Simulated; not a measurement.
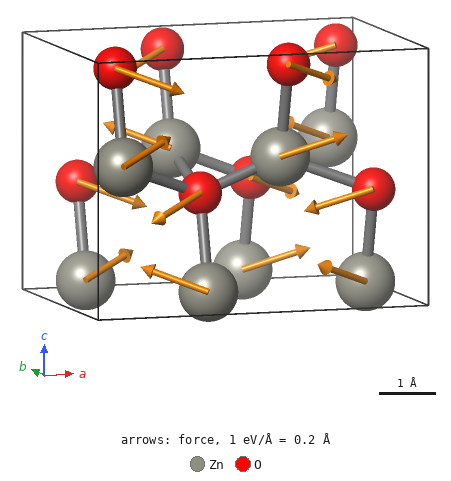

Starting geometry of solid ZnO (a generated structure, set up in Aea2) (coarse preliminary run) with the computed forces as orange arrows. A ball-and-stick model of the conventional cell (2 times the calculation's cell), seen slightly off an axis. Lengths and directions refer to the drawn axes.

Level of theory: DFT PBE, scalar-relativistic, plane waves, PAW. Settings: plane-wave cutoff 420 eV; k-point mesh 4 × 6 × 6; occupations gaussian; smearing width 0.1 eV; no spin polarisation; cell and atoms relaxed; force threshold 0.04 eV/Å; at most 70 steps.

Is this structure relaxed? If not, where do the atoms go?

It isn't relaxed: the largest force vector, on O atoms, is 6.73 eV/Å. The final displacements follow the starting forces only in part (cosine between the two patterns 0.43). The energy falls by 1402 meV per atom in 13 accepted moves (17 points after the start). The largest force component goes from 5.6 to 0.0009 eV/Å. The pressure goes from 145.58 to −0.01 GPa. The SCF was repeated 4 times at an unchanged geometry on a basis and grid sized afresh for the cell, which shifted the energy by 70.8 meV per atom at most. The largest moves relative to the cell, 0.24 Å, are those of Zn and O atoms. Largest moves by element: Zn 0.24 Å, O 0.24 Å. The drawn cell changes as follows: a 6.261 → 8.190 Å (+30.8 %), b 4.349 → 4.140 Å (−4.8 %), c 4.669 → 5.085 Å (+8.9 %); the volume changes by +35.6 %. Among the contacts that change: Zn–Zn 2.280 → 2.912 Å, O–Zn 2.714 → 2.133 Å, O–Zn 1.632 → 2.111 Å, O–Zn 1.804 → 2.133 Å. New near contacts form: O–Zn (2.71 → 2.13 Å). Among the angles between lasting bonds that change: O–Zn–O 124.6° → 103.9°, Zn–O–Zn 124.6° → 103.9°, Zn–O–Zn 135.9° → 151.8°. The space group (tolerance 0.01 Å) goes from Aea2 (No. 41) to Fmm2 (No. 42).

Timing: the PBE cell relaxation behind this (8 atoms in its input) took 4.3 min of wall time on one thread of Arm Neoverse V2, with a peak memory of 0.38 GiB. The command was `dft run input.yaml --threads 1 --pin off --max-ram 2560MiB --backend cpu --events-out ev --progress --plain --runs-dir out`. The host was shared with other jobs. The program was a development build.
